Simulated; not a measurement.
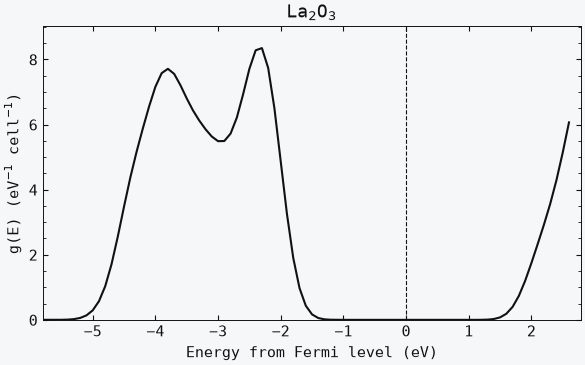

Density of states. Energies are counted from the Fermi level. The DOS curve is built from the levels of the k mesh with Gaussians 0.55 eV wide, which also blur the band edges; ripples of that width can come from the mesh.

System: La2O3, space group P-3m1 (No. 164), 5 atoms in the cell, relaxed with r2SCAN.

```
La O
1.0
     3.93509    0.00000    0.00000
    -1.96755    3.40789    0.00000
     0.00000    0.00000    6.12623
La O
2 3
Cartesian
  0.0000 2.2719 1.5080
  1.9675 1.1360 4.6182
  0.0000 0.0000 0.0000
  0.0000 2.2719 3.9582
  1.9675 1.1360 2.1680
```

Level of theory: PBE, built-in PAW set, no spin polarisation, no spin-orbit coupling, 12×12×4 k mesh, 420 eV cutoff.

Metal or insulator, going by the density of states?

There is a gap; over the k points computed it is 3.84 eV (indirect; the smallest direct gap on the k mesh is 3.97 eV).

Spin-orbit coupling is left out, which matters for La. Semilocal functionals put the empty 4f levels of La too low. LDA, GGA and most meta-GGA functionals understate gaps.

The PBE band structure behind this (5 atoms in its input) took 4.4 s (wall time) on 2 threads of AMD EPYC 7R13 (Zen 3), with a peak memory of 0.45 GiB. The command was `dft run input.yaml --threads 2 --pin off --max-ram 20275MiB --backend cpu --events-out ev --progress --plain --runs-dir out`. The host was shared with other jobs. The program was a development build.
